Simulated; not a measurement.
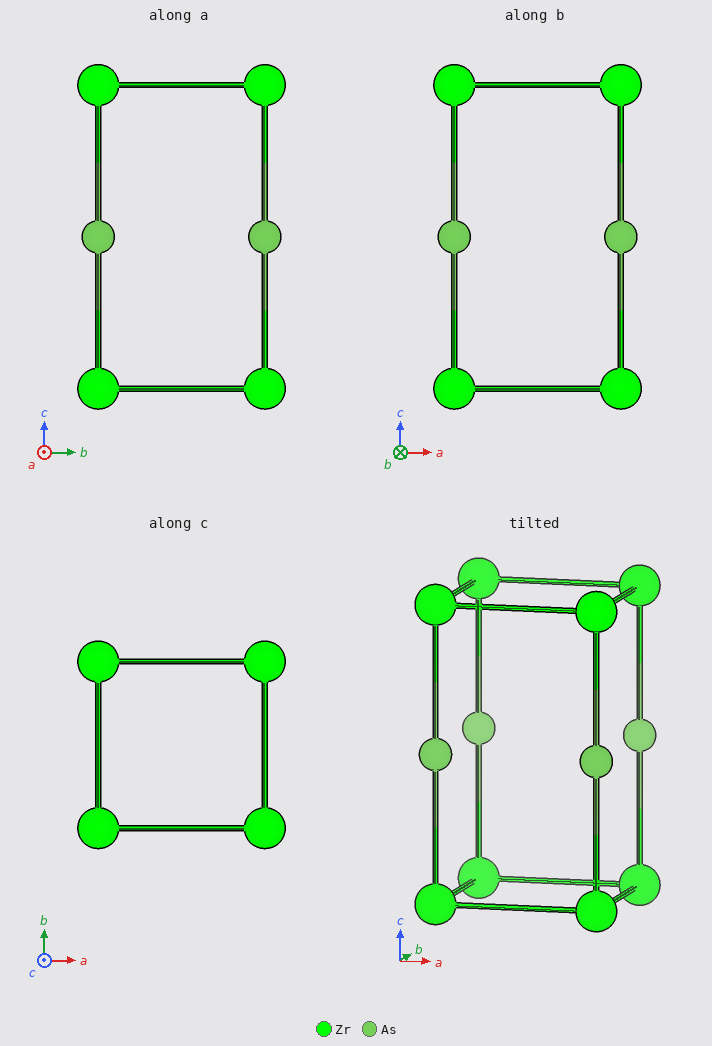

This ball-and-stick model is shown along the a axis, along the b axis, along the c axis and slightly off an axis. The frame is the conventional unit cell; atoms at its boundary are shown with their periodic copies.

Lattice parameters: a = 2.9483 Å, b = 2.9483 Å, c = 5.3724 Å, α = 90.000°, β = 90.000°, γ = 90.000°.

**Convert the drawing into a CIF in P1 with every atom of the cell.**

```cif
data_structure
_symmetry_space_group_name_H-M 'P 1'
_symmetry_Int_Tables_number 1
_cell_length_a 2.9483
_cell_length_b 2.9483
_cell_length_c 5.3724
_cell_angle_alpha 90.000
_cell_angle_beta 90.000
_cell_angle_gamma 90.000
_cell_volume 46.70
loop_
_atom_site_label
_atom_site_type_symbol
_atom_site_fract_x
_atom_site_fract_y
_atom_site_fract_z
_atom_site_occupancy
Zr1 Zr 0.0000 0.0000 0.0000 1
As1 As 0.0000 0.0000 0.5000 1
```

The model was built from a random cell made by a generator, so it need not be a real form of the compound. Earlier steps of the study may have refined or changed the cell and positions. The program was used for an electronic-structure calculation on it.

Cost: the PBE single point behind this (2 atoms in its input) needed 63 s on one thread of Arm Neoverse N1, with a peak memory of 0.58 GiB. Launch command: `dft run input.yaml --threads 1 --pin off --max-ram 2048MiB --backend cpu --events-out ev --progress --plain --runs-dir out`. The host was shared, and the program was a development build.
